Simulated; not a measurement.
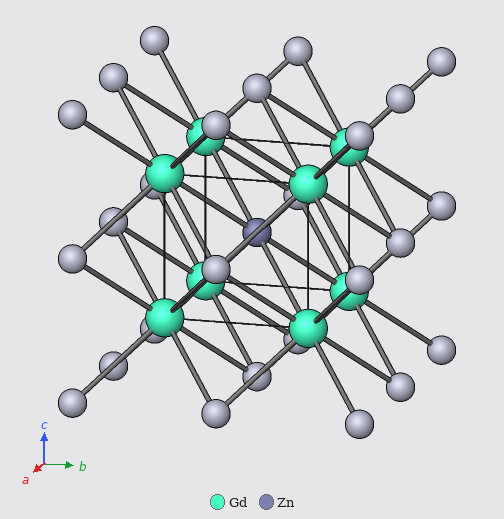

Ball-and-stick representation of a periodic structure, projected slightly off an axis. The frame is the conventional unit cell; atoms at its boundary are shown with their periodic copies. The first bonded neighbours in the surrounding cells are also shown, in fainter colours.

GdZn, caesium chloride (CsCl, B2) type, space group Pm-3m (No. 221), a = 3.606 Å, b = 3.606 Å, c = 3.606 Å, α = 90.00°, β = 90.00°, γ = 90.00°. The model was built from a structure type known for this compound. The cell was then set to another volume. A calculation with the program used it as input.

This one geometry was computed with an electronic-structure code (DFT, plane waves, PAW) at five levels of theory: PBE, PBE with spin-orbit coupling, PBEsol, r2SCAN and LDA.

> Which level gives the highest pressure at this volume, and what does that say about its equilibrium volume?

Highest: PBE (0.0 GPa) and PBE with spin-orbit coupling (-0.1 GPa), which points to the largest equilibrium volume. Lowest, with the smallest volume: LDA (-5.6 GPa). Levels within 0.5 GPa of each other can't be told apart.

> How does the band gap change with the level of theory?

All levels give a metal.

> Collect the results in a table.

| level | cutoff (eV) | k-mesh of the run's cell | gap (eV) | pressure (GPa) | absolute moment (μB/atom) |
| --- | --- | --- | --- | --- | --- |
| PBE | 420 | 10×10×10 | metal | 0.0 | 3.78 |
| PBE with spin-orbit coupling | 420 | 10×10×10 | metal | -0.1 | 3.75 |
| PBEsol | 420 | 10×10×10 | metal | -3.2 | 3.77 |
| r2SCAN | 500 | 10×10×10 | metal | -1.1 | 3.88 |
| LDA | 420 | 10×10×10 | metal | -5.6 | 3.73 |

Gaps are taken on the k-mesh, the band path or extra points of each run.

Wall-clock times with 2 atoms in the input: PBEsol single point, 4.4 s; LDA single point, 5 s; PBE single point, 6.8 s; r2SCAN single point, 19 s; PBE single point with spin-orbit coupling, 1.9 min. They ran on 2 threads of Arm Neoverse V2. Launch command: `dft run input.yaml --threads 2 --pin off --max-ram 2662MiB --backend cpu --events-out ev --progress --plain --runs-dir out`. Each time covers all that its run computed. The hosts were shared, so the times are rough. The program was a development build.
